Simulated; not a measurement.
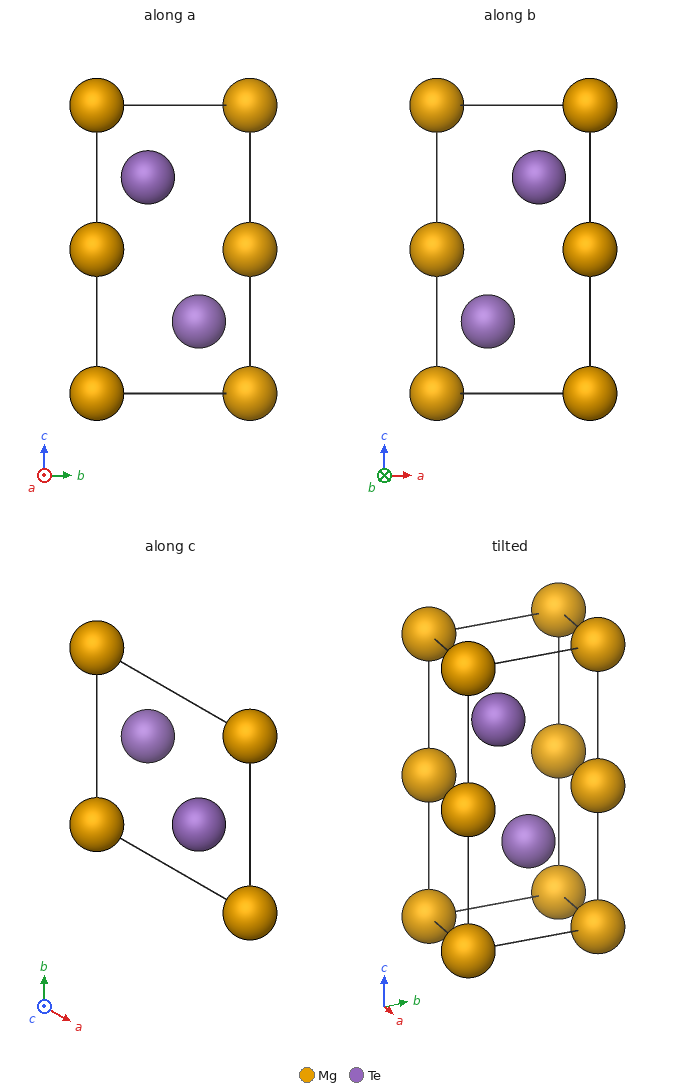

Structure drawing (spheres-only), viewed along the a axis, along the b axis, along the c axis and slightly off an axis. The conventional unit cell is drawn as a box.

Lattice parameters: a = 4.2334 Å, b = 4.2334 Å, c = 6.8988 Å, α = 90.000°, β = 90.000°, γ = 120.000°.

**Record the structure as a CIF with its space group and independent sites.**

```cif
data_structure
_symmetry_space_group_name_H-M 'P 63/m m c'
_symmetry_Int_Tables_number 194
_cell_length_a 4.2334
_cell_length_b 4.2334
_cell_length_c 6.8988
_cell_angle_alpha 90.000
_cell_angle_beta 90.000
_cell_angle_gamma 120.000
_cell_volume 107.07
loop_
_atom_site_label
_atom_site_type_symbol
_atom_site_symmetry_multiplicity
_atom_site_Wyckoff_symbol
_atom_site_fract_x
_atom_site_fract_y
_atom_site_fract_z
_atom_site_occupancy
Mg1 Mg 2 a 0.0000 0.0000 0.0000 1
Te1 Te 2 c 0.3333 0.6667 0.2500 1
```

The structure comes from a structure type filled with these elements by a generator (whether the compound takes this form wasn't checked). The cell was then strained or its atoms displaced on purpose. It went into a calculation with the program.

Time and hardware: the r2SCAN single point behind this (4 atoms in its input) needed 14 s (wall time) on 4 threads (processor not recorded). Command: `dft run input.yaml --threads 4 --pin off --max-ram 3686MiB --backend cpu --events-out ev --progress --plain --runs-dir out`. The program was a development build.
